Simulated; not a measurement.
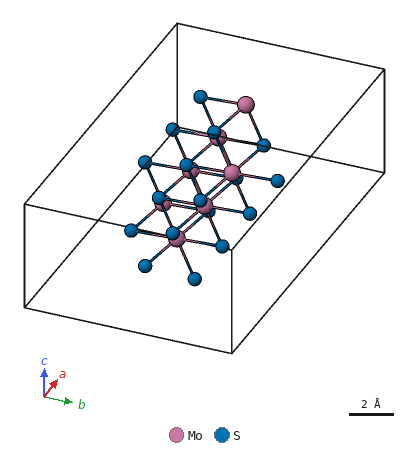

A wire of composition MoS2, before the relaxation. A ball-and-stick model of the cell of the calculation, with the vacuum cut short (origin shifted), seen from a free direction.

Case: armchair ribbon, 7 formula units a period.

Theory: DFT PBE, scalar-relativistic, plane waves, PAW.

Input file:
```yaml
crystal:
  lattice:
    - [18.6, 0.0, 0.0]
    - [0.0, 12.5, 0.0]
    - [0.0, 0.0, 5.5305991796]
  atoms:
    - { symbol: Mo, position: [0.757507494, 0.5, 0.3333333333] }
    - { symbol: Mo, position: [0.5858358313, 0.5, 0.3333333333] }
    - { symbol: Mo, position: [0.6716716626, 0.5, 0.8333333333] }
    - { symbol: Mo, position: [0.4141641687, 0.5, 0.3333333333] }
    - { symbol: Mo, position: [0.5, 0.5, 0.8333333333] }
    - { symbol: Mo, position: [0.242492506, 0.5, 0.3333333333] }
    - { symbol: Mo, position: [0.3283283374, 0.5, 0.8333333333] }
    - { symbol: S, position: [0.6716716626, 0.6266793047, 0.1666666667] }
    - { symbol: S, position: [0.757507494, 0.6266793047, 0.6666666667] }
    - { symbol: S, position: [0.5, 0.6266793047, 0.1666666667] }
    - { symbol: S, position: [0.5858358313, 0.6266793047, 0.6666666667] }
    - { symbol: S, position: [0.3283283374, 0.6266793047, 0.1666666667] }
    - { symbol: S, position: [0.4141641687, 0.6266793047, 0.6666666667] }
    - { symbol: S, position: [0.242492506, 0.6266793047, 0.6666666667] }
    - { symbol: S, position: [0.757507494, 0.3733206953, 0.0] }
    - { symbol: S, position: [0.5858358313, 0.3733206953, 0.0] }
    - { symbol: S, position: [0.6716716626, 0.3733206953, 0.5] }
    - { symbol: S, position: [0.4141641687, 0.3733206953, 1.0] }
    - { symbol: S, position: [0.5, 0.3733206953, 0.5] }
    - { symbol: S, position: [0.242492506, 0.3733206953, 1.0] }
    - { symbol: S, position: [0.3283283374, 0.3733206953, 0.5] }
basis:
  ecutwfc: 420
kpoints:
  mp_grid: { grid: [1, 1, 10] }
hamiltonian:
  xc: pbe
scf:
  occupations: { method: gaussian, width: 0.05 }
output:
  forces: true
  stress: true
  eigenvalues: true
  populations: true
  write_density: true
  write_potential: true
  elf: true
  volumetric_format: npy
relax:
  adjacent_minimum: "off"
  f_tol: 0.02
  max_steps: 45
  cell: { fix: [a, b, alpha, beta, gamma], stress_tol: 0.03 }
```

Command:
```bash
dft run input.yaml --threads 4 --pin off --max-ram 11264MiB --backend cpu --events-out ev --progress --plain --runs-dir out
```

### Where does the relaxation end?

The largest moves, 0.74 Å, are those of S9, S14, S15 and S20. By element the largest moves are S 0.74 Å, Mo 0.31 Å. Along the periodic axis the drawn cell goes c 5.531 → 5.555 Å (+0.4 %). Among the contacts that change: S14–S20 3.664 → 2.934 Å, Mo1–Mo2 3.193 → 2.670 Å, Mo3–S15 2.430 → 2.708 Å, Mo1–S15 2.430 → 2.202 Å. Among the angles between lasting bonds that change: S9–Mo1–S15 180.0° → 136.8°, S14–Mo7–S20 97.9° → 65.6°, S13–Mo7–S20 180.0° → 158.2°. After 7 accepted moves (9 points after the start) the energy has fallen by 5.102 eV per cell of the calculation. Largest force component: 5.1 eV/Å at the start, 0.0077 eV/Å at the end. The line search rejected the trial step at point 7 of the run, counted from 0. At 1 point the geometry stayed and the basis and grid were re-selected for the new cell (energy shift of 0.2 meV per cell of the calculation at most each time).

The structure at the end:

```
CELL_PARAMETERS angstrom
18.60000 0.00000 0.00000
0.00000 12.50000 0.00000
0.00000 0.00000 5.55451
ATOMIC_POSITIONS crystal
Mo 0.74109 0.50000 0.33333
Mo 0.59754 0.50000 0.33333
Mo 0.66225 0.50000 0.83333
Mo 0.40246 0.50000 0.33333
Mo 0.50000 0.50000 0.83333
Mo 0.25891 0.50000 0.33333
Mo 0.33775 0.50000 0.83333
S 0.67588 0.63407 0.14996
S 0.78463 0.58424 0.64943
S 0.50000 0.61722 0.17726
S 0.58657 0.62734 0.66688
S 0.32412 0.63407 0.14996
S 0.41343 0.62734 0.66688
S 0.21537 0.58424 0.64943
S 0.78463 0.41576 0.01724
S 0.58657 0.37266 0.99978
S 0.67588 0.36593 0.51670
S 0.41343 0.37266 0.99978
S 0.50000 0.38278 0.48941
S 0.21537 0.41576 0.01724
S 0.32412 0.36593 0.51670
```

The end point in the same view:

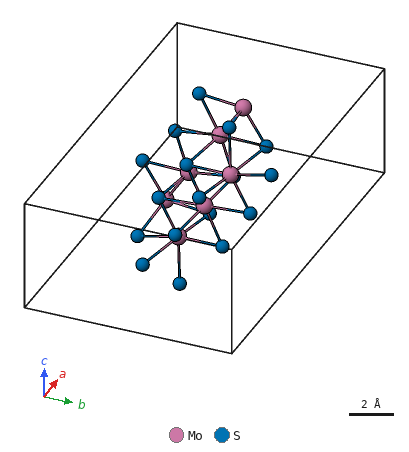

The PBE cell relaxation behind this (21 atoms in its input) took 6.4 min on 4 threads of Intel Xeon Platinum 8259CL (Skylake/Cascade Lake), with a peak memory of 3.8 GiB. The host was shared, so the time is rough. The program was a development build.
